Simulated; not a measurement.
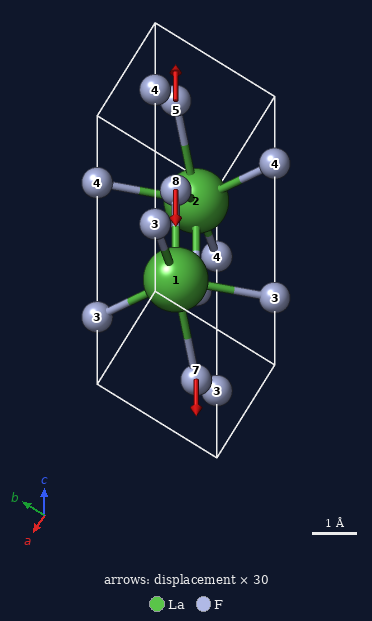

This is a relaxation of crystalline LaF3 (built on the Na3As type). The starting structure is drawn; red arrows show the displacements (the part carried along by the change of the cell is left out), magnified 30 times.

Style: ball-and-stick. Shown: the cell of the calculation, from a free direction.

Method: DFT PBE, scalar-relativistic, plane waves, PAW.

Input
```yaml
crystal:
  lattice:
    - [4.1677214952, 0.0, 0.0]
    - [-2.0838607477, 3.6093526908, 0.0]
    - [0.0, 0.0, 7.3574045736]
  atoms:
    - { symbol: La, position: [0.3333333333, 0.6666666667, 0.25] }
    - { symbol: La, position: [0.6666666667, 0.3333333333, 0.75] }
    - { symbol: F, position: [0.0, 0.0, 0.25] }
    - { symbol: F, position: [0.0, 0.0, 0.75] }
    - { symbol: F, position: [0.3333333333, 0.6666666667, 0.917] }
    - { symbol: F, position: [0.6666666667, 0.3333333333, 0.417] }
    - { symbol: F, position: [0.6666666667, 0.3333333333, 0.083] }
    - { symbol: F, position: [0.3333333333, 0.6666666667, 0.583] }
basis:
  ecutwfc: 420
  ecutrho_ratio: 4
kpoints:
  mp_grid: { grid: [8, 8, 4] }
hamiltonian:
  xc: pbe
scf:
  occupations: { method: gaussian, width: 0.05 }
output:
  forces: true
  stress: true
  eigenvalues: true
relax:
  f_tol: 0.01
  max_steps: 60
  cell: { stress_tol: 0.04 }
```

Run as
```bash
dft run input.yaml --threads 4 --pin off --max-ram 8192MiB --backend cpu --events-out ev --progress --plain --runs-dir out
```

Atoms of which element are displaced furthest, and by how much?

Fluorine: up to 0.034 Å, against 0.000 Å for lanthanum.

What happened in the run?

The largest moves relative to the cell, 0.034 Å, are those of F5, F6, F7 and F8. F7 goes along −c. La stays in place. Cell: a = b 4.168 → 4.198 Å (+0.7 %), c 7.357 → 7.385 Å (+0.4 %). Volume +1.8 %. Among the contacts that change: La1–F6 2.702 → 2.735 Å, La1–F5 2.450 → 2.426 Å, La1–F3 2.406 → 2.424 Å. The space group stays P6_3/mmc (No. 194). Over 6 accepted moves (8 points after the start) the energy falls by 30.6 meV per cell of the calculation. Largest force component: 0.3 eV/Å at the start, under 0.0001 eV/Å at the end. Pressure: 1.78 GPa at the start and 0.01 GPa at the end. At 2 points the geometry stayed and the basis and grid were re-selected for the new cell (energy shift of 8.2 meV per cell of the calculation at most each time). The run took 23 s on 4 threads of Arm Neoverse V1, with other jobs on the host, peak memory 0.52 GiB.
